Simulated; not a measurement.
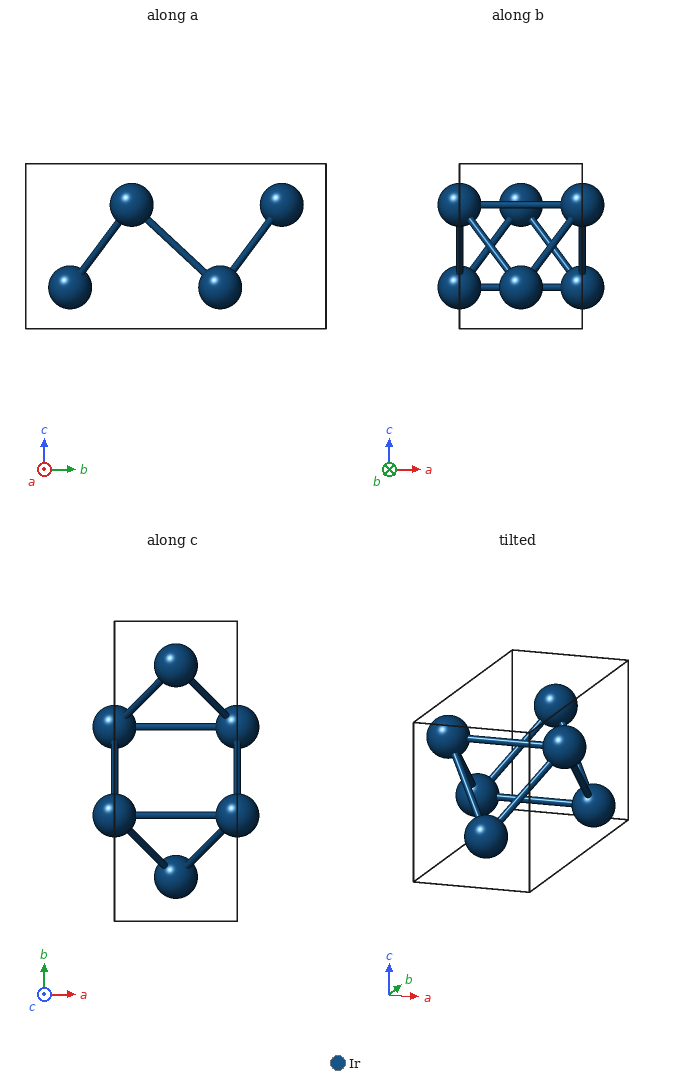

Drawn in the ball-and-stick manner and seen along the a axis, along the b axis, along the c axis and slightly off an axis. The frame is the conventional unit cell; atoms at its boundary are shown with their periodic copies.

Lattice parameters: a = 2.7841 Å, b = 6.8013 Å, c = 3.7394 Å, α = 90.000°, β = 90.000°, γ = 90.000°.

Question: Record the structure as a CIF in P1 with every atom of the cell, with free fractional coordinates to two decimals.

Answer:
```cif
data_structure
_symmetry_space_group_name_H-M 'P 1'
_symmetry_Int_Tables_number 1
_cell_length_a 2.7841
_cell_length_b 6.8013
_cell_length_c 3.7394
_cell_angle_alpha 90.000
_cell_angle_beta 90.000
_cell_angle_gamma 90.000
_cell_volume 70.81
loop_
_atom_site_label
_atom_site_type_symbol
_atom_site_fract_x
_atom_site_fract_y
_atom_site_fract_z
_atom_site_occupancy
Ir1 Ir 0.50 0.85 0.75 1
Ir2 Ir 0.00 0.65 0.25 1
Ir3 Ir 0.00 0.35 0.75 1
Ir4 Ir 0.50 0.15 0.25 1
```

Starting structure: a structure type filled with this element by a generator (whether the element takes this form wasn't checked). Earlier steps of the study may have refined or changed the cell and positions. The program was used for an electronic-structure calculation on it.

At this level of theory the cell isn't at rest (stretched, at -25 GPa), so its distances can differ from those at equilibrium, the more so the softer the solid.

The PBE equation of state behind this (2 atoms in its input) took 52 s of wall time on one thread of Intel Xeon Platinum 8259CL (Skylake/Cascade Lake). Command: `dft run input.yaml --threads 1 --pin off --max-ram 3584MiB --backend cpu --events-out ev --progress --plain --runs-dir out`. The host was shared, and the program was a development build.
